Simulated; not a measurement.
**Geometry relaxation of Al₄₈N₄₈ (part 2 of 2)**

Continued. System: Al₄₈N₄₈ (96 atoms in the cell). Method: DFT, PBEsol, PAW, plane waves; cutoff 420 eV, 1×1×1 k-mesh, Fermi–Dirac smearing of 0.01 eV. The structure was built on a prototype by a generator.

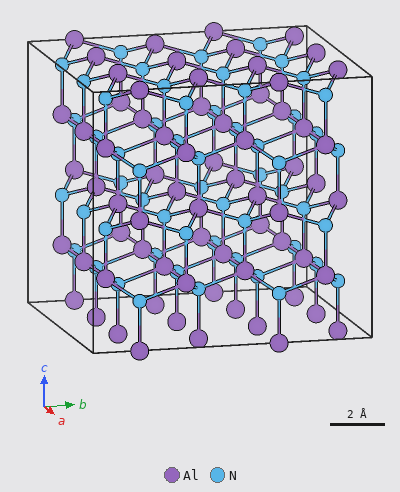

**Figure 1.** The input geometry (ball-and-stick view of the cell of the calculation, seen slightly off an axis).

Output, continued
```
  k-point 0: bands = ["-7.4501", "-7.4501", "-7.4501", "-7.4501", "-7.4501", "-7.4501", "-7.4501", "-7.4501", "-6.2928", "-6.2928", ... 78 levels left out ..., "4.0683", "4.0683", "4.0683", "4.0683", "4.0683", "4.0683", "4.0683", "4.0683", "4.0726", "4.0726", "4.0726", "4.0726", "4.0726", "4.0726", "4.0726", "4.0726", "4.4708", "4.4708", "4.4708", "4.4708", "4.4708", "4.4708", "4.4708", "4.4708", "4.6265", "4.6265", "4.6265", "4.6265", "4.6265",
      "4.6265", "4.6265", "4.6265", "4.8619", "4.8619", "4.8619", "4.8619", "4.8619", "4.8619", "4.8619", "4.8619", "4.9140", "4.9140", "4.9140", "4.9140", "4.9140", "4.9140", "4.9140", "4.9140", "5.3176", "5.3176", "5.3176", "5.3176", "5.3176", "5.3176", "5.3176", "5.3176", "5.3917", "5.3917", "5.3917", "5.3917", "5.3917", "5.3917", "5.3917", "5.3917", "5.7675", "5.7675", "5.7675", "5.7675", "5.7675",
      "5.7675", "5.7675", "5.7675", "6.0302", "6.0302", "6.0302", "6.0302", "6.0302", "6.0302", "6.0302", "6.0302", "6.1914", "6.1914", "6.1914", "6.1914", "6.1914", "6.1914", "6.1914", "6.1914", "6.4163", "6.4163", "6.4163", "6.4163", "6.4163", "6.4163", "6.4163", "6.4163", "6.5042", "6.5042", "6.5042", "6.5042", "6.5042", "6.5042", "6.5042", "6.5042", "12.3992", "12.3992", "12.3992", "12.3992", "12.3992",
      "12.3992", "12.3992", "12.3992", "12.9545", "12.9545", "12.9545", "12.9545", "12.9545", "12.9545", "12.9545", "12.9545", "12.9584", "12.9584", "12.9584", "12.9584", "12.9584", "12.9584", "12.9584", "12.9584", "13.5502", "13.5502", "13.5502", "13.5502", "13.5502", "13.5502", "13.5502", "13.5502", "13.9555", "13.9555", "13.9555", "13.9555", "13.9555", "13.9555", "13.9555", "13.9555", "14.7518", "14.7518", "14.7518", "14.7518", "14.7518",
      "14.7518", "14.7518", "14.7518", "15.5817", "15.5817", "15.5817", "15.5817", "15.5817", "15.5817", "15.5817", "15.5817", "15.5923", "15.5923", "15.5923", "15.5923", "15.5923", "15.5923", "15.5923", "15.5923", "15.8429", "15.8429", "15.8429", "15.8429", "15.8429", "15.8429", "15.8429", "15.8429", "16.5940", "16.5940", "16.5940", "16.5940", "16.5940", "16.5940", "16.5940", "16.5940", "16.6348", "16.6348", "16.6348", "16.6348", "16.6348",
      "16.6348", "16.6348", "16.6348", "16.8194", "16.8194", "16.8194", "16.8194", "16.8194", "16.8194", "16.8194", "16.8194"]
--- Relaxed structure (5 steps of the walk, 5 accepted, 2 SCFs on fresh bases) ---
  F+E_penalty+E_count = -43487.67433516 eV   max|allowed force component| = 4.148e-3 eV/Å   (the final SCF, on the basis selected at the relaxed cell)
  cell:  # Å, volume = 1004.2564 Å³
    - [9.290557094699777, 3.6474941289276996e-128, -3.0790970102616206e-128]
    - [4.2117634208035305e-128, 10.817500225748539, 4.694878908446097e-127]
    - [-3.285308167406933e-128, 4.338182016866339e-127, 9.992541440972515]
  atoms:
    - { symbol: Al, position: [0.16666666666666669, 0.08321508063528056, 0.24879775157209771] }
    - { symbol: Al, position: [0.16666666666666669, 0.08321508063528056, 0.7487977515720977] }
    - { symbol: Al, position: [4.026765360821278e-37, 0.33321508063528044, 0.24879775157209771] }
    - { symbol: Al, position: [-4.5368223065253056e-36, 0.33321508063528044, 0.7487977515720977] }
    - { symbol: Al, position: [0.5, 0.08321508063528056, 0.24879775157209771] }
    - { symbol: Al, position: [0.5, 0.08321508063528056, 0.7487977515720977] }
    - { symbol: Al, position: [0.3333333333333334, 0.33321508063528044, 0.24879775157209771] }
    - { symbol: Al, position: [0.3333333333333334, 0.33321508063528044, 0.7487977515720977] }
    - { symbol: Al, position: [0.16666666666666669, 0.5832150806352805, 0.24879775157209771] }
    - { symbol: Al, position: [0.16666666666666669, 0.5832150806352805, 0.7487977515720977] }
    - { symbol: Al, position: [2.1207630900325394e-36, 0.8332150806352805, 0.24879775157209771] }
    - { symbol: Al, position: [5.9864578364209666e-36, 0.8332150806352805, 0.7487977515720977] }
    - { symbol: Al, position: [0.8333333333333335, 0.08321508063528056, 0.24879775157209771] }
    - { symbol: Al, position: [0.8333333333333335, 0.08321508063528056, 0.7487977515720977] }
    - { symbol: Al, position: [0.6666666666666667, 0.33321508063528044, 0.24879775157209771] }
    - { symbol: Al, position: [0.6666666666666667, 0.33321508063528044, 0.7487977515720977] }
    - { symbol: Al, position: [0.5, 0.5832150806352805, 0.24879775157209771] }
    - { symbol: Al, position: [0.5, 0.5832150806352805, 0.7487977515720977] }
    - { symbol: Al, position: [0.3333333333333334, 0.8332150806352805, 0.24879775157209771] }
    - { symbol: Al, position: [0.3333333333333334, 0.8332150806352805, 0.7487977515720977] }
    - { symbol: Al, position: [0.8333333333333335, 0.5832150806352805, 0.24879775157209771] }
    - { symbol: Al, position: [0.8333333333333335, 0.5832150806352805, 0.7487977515720977] }
    - { symbol: Al, position: [0.6666666666666667, 0.8332150806352805, 0.24879775157209771] }
    - { symbol: Al, position: [0.6666666666666667, 0.8332150806352805, 0.7487977515720977] }
    - { symbol: Al, position: [5.342175378689562e-36, 0.16678491936471937, 0.4987977515720976] }
    - { symbol: Al, position: [1.3691002226792344e-36, 0.16678491936471937, 0.9987977515720979] }
    - { symbol: Al, position: [0.3333333333333334, 0.16678491936471937, 0.4987977515720976] }
    - { symbol: Al, position: [0.3333333333333334, 0.16678491936471937, 0.9987977515720979] }
    - { symbol: Al, position: [0.16666666666666669, 0.41678491936471923, 0.4987977515720976] }
    - { symbol: Al, position: [0.16666666666666669, 0.41678491936471923, 0.9987977515720979] }
    - { symbol: Al, position: [-1.9596924755996884e-36, 0.6667849193647192, 0.4987977515720976] }
    - { symbol: Al, position: [1.0469589938135322e-36, 0.6667849193647192, 0.9987977515720979] }
    - { symbol: Al, position: [0.6666666666666667, 0.16678491936471937, 0.4987977515720976] }
    - { symbol: Al, position: [0.6666666666666667, 0.16678491936471937, 0.9987977515720979] }
    - { symbol: Al, position: [0.5, 0.41678491936471923, 0.4987977515720976] }
    - { symbol: Al, position: [0.5, 0.41678491936471923, 0.9987977515720979] }
    - { symbol: Al, position: [0.3333333333333334, 0.6667849193647192, 0.4987977515720976] }
    - { symbol: Al, position: [0.3333333333333334, 0.6667849193647192, 0.9987977515720979] }
    - { symbol: Al, position: [0.16666666666666669, 0.9167849193647193, 0.4987977515720976] }
    - { symbol: Al, position: [0.16666666666666669, 0.9167849193647193, 0.9987977515720979] }
    - { symbol: Al, position: [0.8333333333333335, 0.41678491936471923, 0.4987977515720976] }
    - { symbol: Al, position: [0.8333333333333335, 0.41678491936471923, 0.9987977515720979] }
    - { symbol: Al, position: [0.6666666666666667, 0.6667849193647192, 0.4987977515720976] }
    - { symbol: Al, position: [0.6666666666666667, 0.6667849193647192, 0.9987977515720979] }
    - { symbol: Al, position: [0.5, 0.9167849193647193, 0.4987977515720976] }
    - { symbol: Al, position: [0.5, 0.9167849193647193, 0.9987977515720979] }
    - { symbol: Al, position: [0.8333333333333335, 0.9167849193647193, 0.4987977515720976] }
    - { symbol: Al, position: [0.8333333333333335, 0.9167849193647193, 0.9987977515720979] }
    - { symbol: N, position: [-7.650854185560429e-36, 0.1673124468295013, 0.18920224842790237] }
    - { symbol: N, position: [2.013382680410639e-36, 0.1673124468295013, 0.6892022484279025] }
    - { symbol: N, position: [0.3333333333333334, 0.1673124468295013, 0.18920224842790237] }
    - { symbol: N, position: [0.3333333333333334, 0.1673124468295013, 0.6892022484279025] }
    - { symbol: N, position: [0.16666666666666669, 0.41731244682950114, 0.18920224842790237] }
    - { symbol: N, position: [0.16666666666666669, 0.41731244682950114, 0.6892022484279025] }
    - { symbol: N, position: [3.8388496439829515e-36, 0.6673124468295011, 0.18920224842790237] }
    - { symbol: N, position: [4.268371282470554e-36, 0.6673124468295011, 0.6892022484279025] }
    - { symbol: N, position: [0.6666666666666667, 0.1673124468295013, 0.18920224842790237] }
    - { symbol: N, position: [0.6666666666666667, 0.1673124468295013, 0.6892022484279025] }
    - { symbol: N, position: [0.5, 0.41731244682950114, 0.18920224842790237] }
    - { symbol: N, position: [0.5, 0.41731244682950114, 0.6892022484279025] }
    - { symbol: N, position: [0.3333333333333334, 0.6673124468295011, 0.18920224842790237] }
    - { symbol: N, position: [0.3333333333333334, 0.6673124468295011, 0.6892022484279025] }
    - { symbol: N, position: [0.16666666666666669, 0.9173124468295014, 0.18920224842790237] }
    - { symbol: N, position: [0.16666666666666669, 0.9173124468295014, 0.6892022484279025] }
    - { symbol: N, position: [0.8333333333333335, 0.41731244682950114, 0.18920224842790237] }
    - { symbol: N, position: [0.8333333333333335, 0.41731244682950114, 0.6892022484279025] }
    - { symbol: N, position: [0.6666666666666667, 0.6673124468295011, 0.18920224842790237] }
    - { symbol: N, position: [0.6666666666666667, 0.6673124468295011, 0.6892022484279025] }
    - { symbol: N, position: [0.5, 0.9173124468295014, 0.18920224842790237] }
    - { symbol: N, position: [0.5, 0.9173124468295014, 0.6892022484279025] }
    - { symbol: N, position: [0.8333333333333335, 0.9173124468295014, 0.18920224842790237] }
    - { symbol: N, position: [0.8333333333333335, 0.9173124468295014, 0.6892022484279025] }
    - { symbol: N, position: [0.16666666666666669, 0.08268755317049865, 0.4392022484279024] }
    - { symbol: N, position: [0.16666666666666669, 0.08268755317049865, 0.9392022484279023] }
    - { symbol: N, position: [-4.9663439450129084e-36, 0.3326875531704986, 0.4392022484279024] }
    - { symbol: N, position: [-2.7113553429529936e-36, 0.3326875531704986, 0.9392022484279023] }
    - { symbol: N, position: [0.5, 0.08268755317049865, 0.4392022484279024] }
    - { symbol: N, position: [0.5, 0.08268755317049865, 0.9392022484279023] }
    - { symbol: N, position: [0.3333333333333334, 0.3326875531704986, 0.4392022484279024] }
    - { symbol: N, position: [0.3333333333333334, 0.3326875531704986, 0.9392022484279023] }
    - { symbol: N, position: [0.16666666666666669, 0.5826875531704987, 0.4392022484279024] }
    - { symbol: N, position: [0.16666666666666669, 0.5826875531704987, 0.9392022484279023] }
    - { symbol: N, position: [-1.9596924755996884e-36, 0.8326875531704981, 0.4392022484279024] }
    - { symbol: N, position: [1.1033337088650298e-35, 0.8326875531704981, 0.9392022484279023] }
    - { symbol: N, position: [0.8333333333333335, 0.08268755317049865, 0.4392022484279024] }
    - { symbol: N, position: [0.8333333333333335, 0.08268755317049865, 0.9392022484279023] }
    - { symbol: N, position: [0.6666666666666667, 0.3326875531704986, 0.4392022484279024] }
    - { symbol: N, position: [0.6666666666666667, 0.3326875531704986, 0.9392022484279023] }
    - { symbol: N, position: [0.5, 0.5826875531704987, 0.4392022484279024] }
    - { symbol: N, position: [0.5, 0.5826875531704987, 0.9392022484279023] }
    - { symbol: N, position: [0.3333333333333334, 0.8326875531704981, 0.4392022484279024] }
    - { symbol: N, position: [0.3333333333333334, 0.8326875531704981, 0.9392022484279023] }
    - { symbol: N, position: [0.8333333333333335, 0.5826875531704987, 0.4392022484279024] }
    - { symbol: N, position: [0.8333333333333335, 0.5826875531704987, 0.9392022484279023] }
    - { symbol: N, position: [0.6666666666666667, 0.8326875531704981, 0.4392022484279024] }
    - { symbol: N, position: [0.6666666666666667, 0.8326875531704981, 0.9392022484279023] }
--- Löwdin populations: 96 sites ---
  site symbol       q [e]
     0     Al      1.9309
     1     Al      1.9309
     2     Al      1.9309
     3     Al      1.9309
     4     Al      1.9309
     5     Al      1.9309
     6     Al      1.9309
     7     Al      1.9309
     8     Al      1.9309
     9     Al      1.9309
    10     Al      1.9309
    11     Al      1.9309
    12     Al      1.9309
    13     Al      1.9309
    14     Al      1.9309
    15     Al      1.9309
    16     Al      1.9309
    17     Al      1.9309
    18     Al      1.9309
    19     Al      1.9309
    20     Al      1.9309
    21     Al      1.9309
    22     Al      1.9309
    23     Al      1.9309
    24     Al      1.9309
    25     Al      1.9309
    26     Al      1.9309
    27     Al      1.9309
    28     Al      1.9309
    29     Al      1.9309
    30     Al      1.9309
    31     Al      1.9309
    32     Al      1.9309
    33     Al      1.9309
    34     Al      1.9309
    35     Al      1.9309
    36     Al      1.9309
    37     Al      1.9309
    38     Al      1.9309
    39     Al      1.9309
    40     Al      1.9309
    41     Al      1.9309
    42     Al      1.9309
    43     Al      1.9309
    44     Al      1.9309
    45     Al      1.9309
    46     Al      1.9309
    47     Al      1.9309
    48      N      6.0047
    49      N      6.0047
    50      N      6.0047
    51      N      6.0047
    52      N      6.0047
    53      N      6.0047
    54      N      6.0047
    55      N      6.0047
    56      N      6.0047
    57      N      6.0047
    58      N      6.0047
    59      N      6.0047
    60      N      6.0047
    61      N      6.0047
    62      N      6.0047
    63      N      6.0047
    64      N      6.0047
    65      N      6.0047
    66      N      6.0047
    67      N      6.0047
    68      N      6.0047
    69      N      6.0047
    70      N      6.0047
    71      N      6.0047
    72      N      6.0047
    73      N      6.0047
    74      N      6.0047
    75      N      6.0047
    76      N      6.0047
    77      N      6.0047
    78      N      6.0047
    79      N      6.0047
    80      N      6.0047
    81      N      6.0047
    82      N      6.0047
    83      N      6.0047
    84      N      6.0047
    85      N      6.0047
    86      N      6.0047
    87      N      6.0047
    88      N      6.0047
    89      N      6.0047
    90      N      6.0047
    91      N      6.0047
    92      N      6.0047
    93      N      6.0047
    94      N      6.0047
    95      N      6.0047
  spilling = 0.008053 (of n_electrons = 384.000000)
```

This output came from the following input.

Input file
```yaml
crystal:
  lattice:
    - [9.341448, 0.000000, 0.000000]
    - [0.000000, 10.786575, 0.000000]
    - [0.000000, 0.000000, 9.967057]
  atoms:
    - { symbol: Al, position: [0.166667, 0.083333, 0.248500] }
    - { symbol: Al, position: [0.166667, 0.083333, 0.748500] }
    - { symbol: Al, position: [0.000000, 0.333333, 0.248500] }
    - { symbol: Al, position: [0.000000, 0.333333, 0.748500] }
    - { symbol: Al, position: [0.500000, 0.083333, 0.248500] }
    - { symbol: Al, position: [0.500000, 0.083333, 0.748500] }
    - { symbol: Al, position: [0.333333, 0.333333, 0.248500] }
    - { symbol: Al, position: [0.333333, 0.333333, 0.748500] }
    - { symbol: Al, position: [0.166667, 0.583333, 0.248500] }
    - { symbol: Al, position: [0.166667, 0.583333, 0.748500] }
    - { symbol: Al, position: [0.000000, 0.833333, 0.248500] }
    - { symbol: Al, position: [0.000000, 0.833333, 0.748500] }
    - { symbol: Al, position: [0.833333, 0.083333, 0.248500] }
    - { symbol: Al, position: [0.833333, 0.083333, 0.748500] }
    - { symbol: Al, position: [0.666667, 0.333333, 0.248500] }
    - { symbol: Al, position: [0.666667, 0.333333, 0.748500] }
    - { symbol: Al, position: [0.500000, 0.583333, 0.248500] }
    - { symbol: Al, position: [0.500000, 0.583333, 0.748500] }
    - { symbol: Al, position: [0.333333, 0.833333, 0.248500] }
    - { symbol: Al, position: [0.333333, 0.833333, 0.748500] }
    - { symbol: Al, position: [0.833333, 0.583333, 0.248500] }
    - { symbol: Al, position: [0.833333, 0.583333, 0.748500] }
    - { symbol: Al, position: [0.666667, 0.833333, 0.248500] }
    - { symbol: Al, position: [0.666667, 0.833333, 0.748500] }
    - { symbol: Al, position: [0.000000, 0.166667, 0.498500] }
    - { symbol: Al, position: [0.000000, 0.166667, 0.998500] }
    - { symbol: Al, position: [0.333333, 0.166667, 0.498500] }
    - { symbol: Al, position: [0.333333, 0.166667, 0.998500] }
    - { symbol: Al, position: [0.166667, 0.416667, 0.498500] }
    - { symbol: Al, position: [0.166667, 0.416667, 0.998500] }
    - { symbol: Al, position: [0.000000, 0.666667, 0.498500] }
    - { symbol: Al, position: [0.000000, 0.666667, 0.998500] }
    - { symbol: Al, position: [0.666667, 0.166667, 0.498500] }
    - { symbol: Al, position: [0.666667, 0.166667, 0.998500] }
    - { symbol: Al, position: [0.500000, 0.416667, 0.498500] }
    - { symbol: Al, position: [0.500000, 0.416667, 0.998500] }
    - { symbol: Al, position: [0.333333, 0.666667, 0.498500] }
    - { symbol: Al, position: [0.333333, 0.666667, 0.998500] }
    - { symbol: Al, position: [0.166667, 0.916667, 0.498500] }
    - { symbol: Al, position: [0.166667, 0.916667, 0.998500] }
    - { symbol: Al, position: [0.833333, 0.416667, 0.498500] }
    - { symbol: Al, position: [0.833333, 0.416667, 0.998500] }
    - { symbol: Al, position: [0.666667, 0.666667, 0.498500] }
    - { symbol: Al, position: [0.666667, 0.666667, 0.998500] }
    - { symbol: Al, position: [0.500000, 0.916667, 0.498500] }
    - { symbol: Al, position: [0.500000, 0.916667, 0.998500] }
    - { symbol: Al, position: [0.833333, 0.916667, 0.498500] }
    - { symbol: Al, position: [0.833333, 0.916667, 0.998500] }
    - { symbol: N, position: [0.000000, 0.166667, 0.189500] }
    - { symbol: N, position: [0.000000, 0.166667, 0.689500] }
    - { symbol: N, position: [0.333333, 0.166667, 0.189500] }
    - { symbol: N, position: [0.333333, 0.166667, 0.689500] }
    - { symbol: N, position: [0.166667, 0.416667, 0.189500] }
    - { symbol: N, position: [0.166667, 0.416667, 0.689500] }
    - { symbol: N, position: [0.000000, 0.666667, 0.189500] }
    - { symbol: N, position: [0.000000, 0.666667, 0.689500] }
    - { symbol: N, position: [0.666667, 0.166667, 0.189500] }
    - { symbol: N, position: [0.666667, 0.166667, 0.689500] }
    - { symbol: N, position: [0.500000, 0.416667, 0.189500] }
    - { symbol: N, position: [0.500000, 0.416667, 0.689500] }
    - { symbol: N, position: [0.333333, 0.666667, 0.189500] }
    - { symbol: N, position: [0.333333, 0.666667, 0.689500] }
    - { symbol: N, position: [0.166667, 0.916667, 0.189500] }
    - { symbol: N, position: [0.166667, 0.916667, 0.689500] }
    - { symbol: N, position: [0.833333, 0.416667, 0.189500] }
    - { symbol: N, position: [0.833333, 0.416667, 0.689500] }
    - { symbol: N, position: [0.666667, 0.666667, 0.189500] }
    - { symbol: N, position: [0.666667, 0.666667, 0.689500] }
    - { symbol: N, position: [0.500000, 0.916667, 0.189500] }
    - { symbol: N, position: [0.500000, 0.916667, 0.689500] }
    - { symbol: N, position: [0.833333, 0.916667, 0.189500] }
    - { symbol: N, position: [0.833333, 0.916667, 0.689500] }
    - { symbol: N, position: [0.166667, 0.083333, 0.439500] }
    - { symbol: N, position: [0.166667, 0.083333, 0.939500] }
    - { symbol: N, position: [0.000000, 0.333333, 0.439500] }
    - { symbol: N, position: [0.000000, 0.333333, 0.939500] }
    - { symbol: N, position: [0.500000, 0.083333, 0.439500] }
    - { symbol: N, position: [0.500000, 0.083333, 0.939500] }
    - { symbol: N, position: [0.333333, 0.333333, 0.439500] }
    - { symbol: N, position: [0.333333, 0.333333, 0.939500] }
    - { symbol: N, position: [0.166667, 0.583333, 0.439500] }
    - { symbol: N, position: [0.166667, 0.583333, 0.939500] }
    - { symbol: N, position: [0.000000, 0.833333, 0.439500] }
    - { symbol: N, position: [0.000000, 0.833333, 0.939500] }
    - { symbol: N, position: [0.833333, 0.083333, 0.439500] }
    - { symbol: N, position: [0.833333, 0.083333, 0.939500] }
    - { symbol: N, position: [0.666667, 0.333333, 0.439500] }
    - { symbol: N, position: [0.666667, 0.333333, 0.939500] }
    - { symbol: N, position: [0.500000, 0.583333, 0.439500] }
    - { symbol: N, position: [0.500000, 0.583333, 0.939500] }
    - { symbol: N, position: [0.333333, 0.833333, 0.439500] }
    - { symbol: N, position: [0.333333, 0.833333, 0.939500] }
    - { symbol: N, position: [0.833333, 0.583333, 0.439500] }
    - { symbol: N, position: [0.833333, 0.583333, 0.939500] }
    - { symbol: N, position: [0.666667, 0.833333, 0.439500] }
    - { symbol: N, position: [0.666667, 0.833333, 0.939500] }
kpoints:
  mp_grid: { grid: [1, 1, 1], shift: [0.5, 0.5, 0.5] }
hamiltonian:
  xc: pbesol
scf:
  occupations: { method: fermi_dirac, width: 0.01 }
relax:
  f_tol: 0.03
  max_steps: 80
  escape_saddle: false
  adjacent_minimum: "off"
  cell: { fix: [alpha, beta, gamma] }
output:
  forces: true
  eigenvalues: true
  populations: true
```

Results in brief

| quantity | value |
| --- | --- |
| outcome | converged |
| space group (tolerance 0.01 Å) | P6₃mc (186) → Cmc2₁ (36) |
| electrons treated | 384 |
| free energy | −43487.6743 eV |
| Fermi energy | 9.452 eV |
| pressure | −0.01 GPa |
| largest force (length of the vector) at the end | 0.004 eV/Å |
| final cell | a = 9.291 Å, b = 10.818 Å, c = 9.993 Å, α = 90.00°, β = 90.00°, γ = 90.00° |
| hardware | 7 CPU threads, shared host |
| wall time | 26 s (CPU time 2.6 min) |
| peak memory | 1.9 GiB |

Remarks

The program warns: the structure was made exactly symmetric. The k-point mesh may be coarse for a cell of this size, so the results may not be converged.
